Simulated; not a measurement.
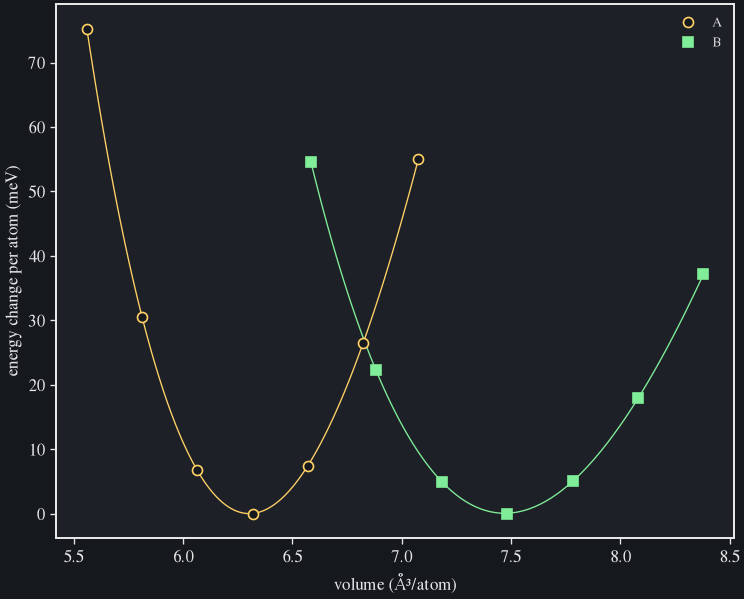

The figure compares two calculations of the energy against volume, each curve from its own zero. The first is for C, space group Im-3m (No. 229).

The cell holds 1 atom.

Method: plane-wave DFT, scalar-relativistic PAW made under PBE with cores redone for the functional, no dispersion; the given relaxed cell is scaled uniformly, energy at zero smearing counts from the unscaled cell, pressure at the given Fermi-Dirac smearing is positive in compression. Level: LDA, no spin polarisation.

wave cutoff 420 eV; smearing width 0.1 eV; k mesh 21×21×21.

In the second, the level changes from LDA to BLYP, each curve being scaled from that level's own relaxed cell. The second calculation uses k mesh 20×20×20.

### Which of A and B is the second calculation, and what did the change do?

B. The equilibrium volume rises from 6.30 to 7.47 Å³/atom (+19 %) and the bulk modulus falls from 225 to 132 GPa (−41 %). As usual, the local density approximation binds more tightly than this gradient-corrected functional.

V0 and the bulk modulus come from third-order Birch–Murnaghan fits.

Run times: 14 timed runs behind this needed 0.49 to 0.97 s of wall time each (median 0.72 s), on 2 threads of Arm Neoverse V1 or Arm Neoverse V2. The hosts were shared, and the program was a development build.
